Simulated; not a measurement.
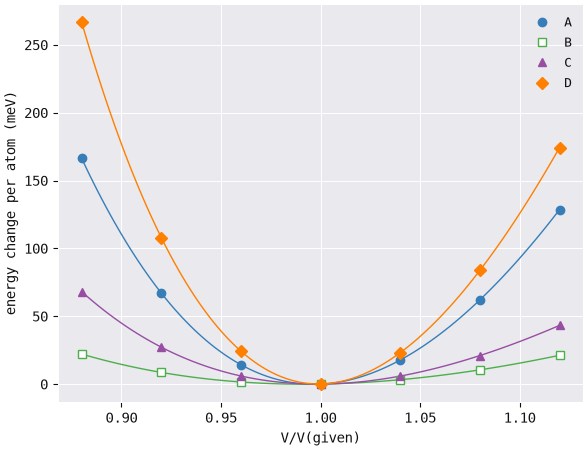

The plot gives the computed energy change per atom against V/V(given), with one curve for each element, for Ba, Nb, Ru and Tl (all in space group Fm-3m (No. 225)). The labels are replaced by letters.

Method: plane-wave DFT, scalar-relativistic PAW made under PBE with cores redone for the functional, no dispersion; the given relaxed cell is scaled uniformly, energy at zero smearing counts from the unscaled cell, pressure at the given Fermi-Dirac smearing is positive in compression. Level: LDA, no spin polarisation.

wave cutoff 420 eV; smearing width 0.1 eV.

### Which letter stands for which compound?

A: Nb; B: Ba; C: Tl; D: Ru.

Time and hardware: 28 timed runs behind this took 0.59 to 1.2 s of wall time each (median 0.84 s), on 2 threads of Arm Neoverse V1 or Arm Neoverse V2 (where recorded). Some hosts were shared with other jobs. The program was a development build.
